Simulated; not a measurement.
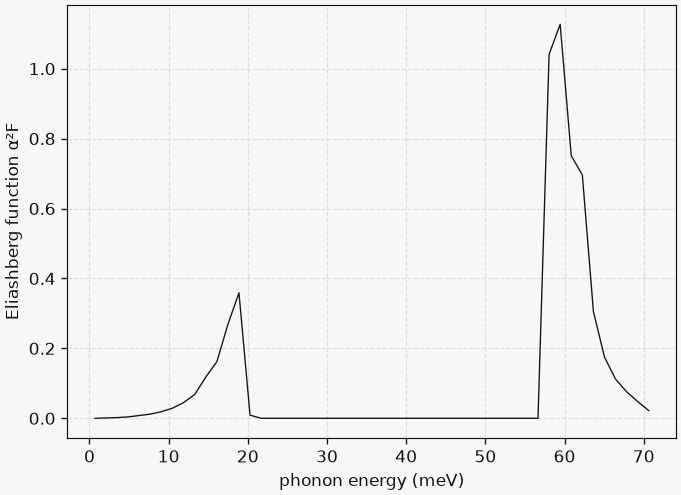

**Figure.** Eliashberg function α²F against phonon energy for HfB, space group Fm-3m (No. 225) (cell built by us, not taken from a database).

The strongest peak lies near 59 meV, with others near 19 meV; the spectrum ends near 71 meV.

Calculation: plane-wave density functional theory, PAW datasets, Methfessel-Paxton smearing 0.2 eV: Eliashberg function alpha2F from a displaced supercell, averaged over each step of the axis. Level: PBEsol, no spin polarisation.

- PAW set: soft_2
- wave cutoff: 420 eV
- k mesh: 12×12×12
- supercell: (2, 2, 2)
- fine mesh: 24×24×24

Structure:
```yaml
crystal:
  lattice:
    - [0.00000, 2.39315, 2.39315]
    - [2.39315, 0.00000, 2.39315]
    - [2.39315, 2.39315, 0.00000]
  atoms:
    - { symbol: Hf, position: [0.50000, 0.50000, 0.50000] }
    - { symbol: B, position: [0.00000, 0.00000, 0.00000] }
```

Note: no spin-orbit coupling, which matters for these elements; not converged in the fine mesh; small supercell, couplings not converged in it.

Cost: the PBEsol phonon run behind this took 2.4 min of wall time on 8 threads of Intel Xeon at 2.5 GHz (Skylake/Cascade Lake), with a peak memory of 2.1 GiB. The host was shared with other jobs. The program was a development build.
